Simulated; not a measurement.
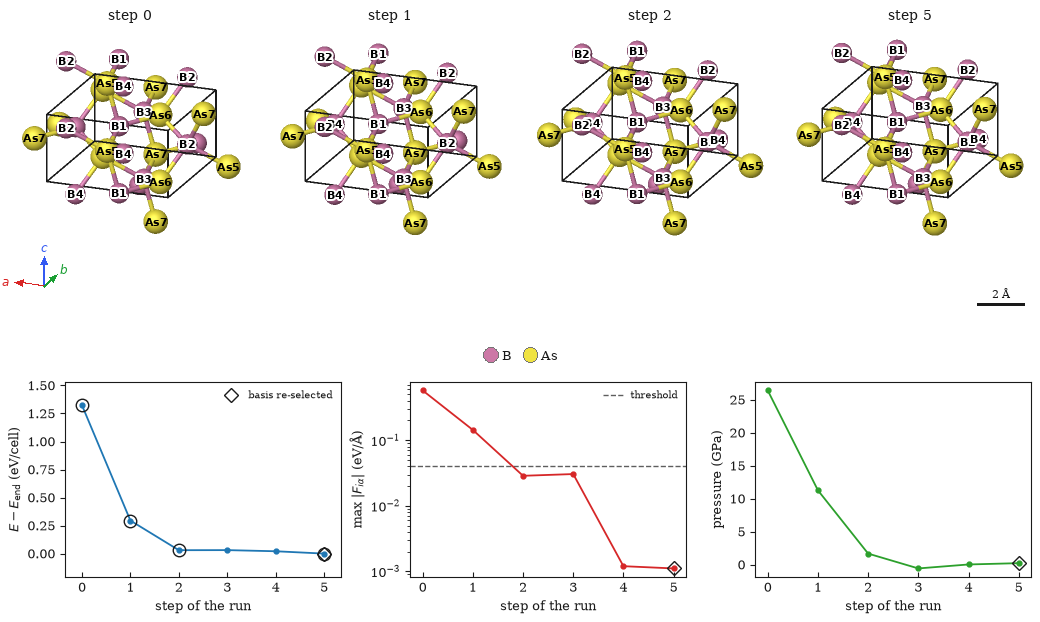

Frames of a relaxation of solid BAs (a generated structure, set up in P4_12_12) (coarse preliminary run), marked on the history of the run. The picture is a ball-and-stick view of the cell of the calculation, seen from a free direction.

Level of theory: DFT PBE, scalar-relativistic, plane waves, PAW. Set-up: plane-wave cutoff 420 eV; k-point mesh 4 × 4 × 6; occupations gaussian; smearing width 0.1 eV; no spin polarisation; cell and atoms relaxed; force threshold 0.04 eV/Å; at most 70 steps.

### Describe the path.

The energy falls by 1.323 eV per cell of the calculation in 4 accepted moves (5 points after the start). Largest force component: 0.57 eV/Å at the start, 0.0011 eV/Å at the end. Pressure: 26.41 GPa at the start and 0.22 GPa at the end. At 1 point the geometry stayed and the basis and grid were re-selected for the new cell (energy shift of 20.9 meV per cell of the calculation at most each time). The largest moves relative to the cell, 0.038 Å, are those of As atoms. By element the largest moves are As 0.038 Å, B 0.018 Å. Cell: a = b 5.605 → 5.822 Å (+3.9 %), c 3.060 → 3.291 Å (+7.6 %). Volume +16.1 %. Some distances before and after: As–B 2.046 → 2.173 Å, As–B 1.995 → 2.081 Å. Bond angles that change, for instance: B–As–B 100.2° → 104.6°, As–B–As 100.2° → 104.6°, As–B–As 97.7° → 95.6°. The space group stays P4_12_12 (No. 92). The run took 2.6 min on 1 thread of Intel(R) Xeon(R) Processor @ 2.50GHz (Skylake/Cascade Lake), on a shared host, peak memory 0.41 GiB. Energy changes below include the shifts from bases selected anew. From step 0 to 1: As atoms move most (0.03 Å), volume +7.4 %, energy −1.028 eV per cell of the calculation. From step 1 to 2: volume +6.8 %, energy −0.264 eV per cell of the calculation. From step 2 to 5: volume +1.2 %, energy −30.4 meV per cell of the calculation.
